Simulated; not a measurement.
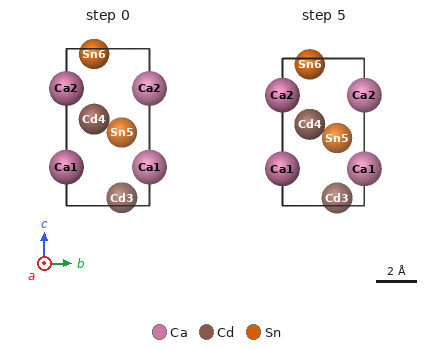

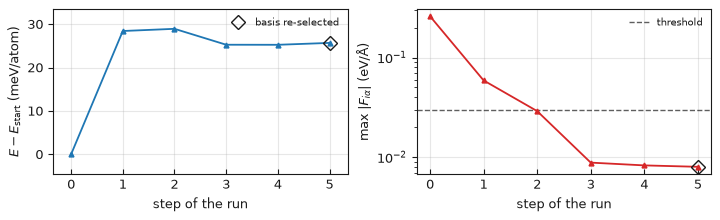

First and last geometry of a relaxation of solid CaCdSn (a generated structure, set up in P6_3mc), with the history of the run. A spheres-only model of the cell of the calculation, seen along the a axis.

The start is a swapped structure.

All numbers below come from DFT, PAW plane waves, PBE. (plane-wave cutoff 420 eV; k-point mesh 6 × 6 × 4; occupations cold; smearing width 0.1997 eV; no spin polarisation; cell and atoms relaxed; force threshold 0.03 eV/Å; at most 40 steps)

### Read the history and describe the run.

It converged. The largest moves relative to the cell, 0.049 Å, are those of Sn5 and Sn6. Sn6 goes along −c. By element the largest moves are Sn 0.049 Å, Ca 0.034 Å, Cd 0.014 Å. The drawn cell changes as follows: a = b 4.846 → 4.781 Å (−1.4 %), c 7.942 → 7.447 Å (−6.2 %); the volume changes by −8.8 %. Some distances before and after: Cd3–Sn5 3.297 → 3.029 Å, Ca1–Sn5 3.299 → 3.168 Å, Ca1–Cd3 3.199 → 3.129 Å, Ca1–Sn6 3.574 → 3.510 Å. The space group stays P6_3mc (No. 186). After 4 accepted moves (5 points after the start) the energy has risen by 25.7 meV per atom. With the target pressure of 5 GPa, the enthalpy E + pV changes by −48.0 meV per atom. The largest force component goes from 0.26 to 0.008 eV/Å. The pressure goes from 0.51 to 4.96 GPa. At 1 point the geometry stayed and the basis and grid were re-selected for the new cell (energy shift of 0.4 meV per atom at most each time).

Timing: the run behind this (6 atoms in its input) took 77 s (wall time) on 2 threads of Arm Neoverse V1. Launch command: `dft run input.yaml --threads 2 --pin off --max-ram 3584MiB --backend cpu --events-out ev --progress --plain --runs-dir out`. The host was shared, so the time is rough. The program was a development build.
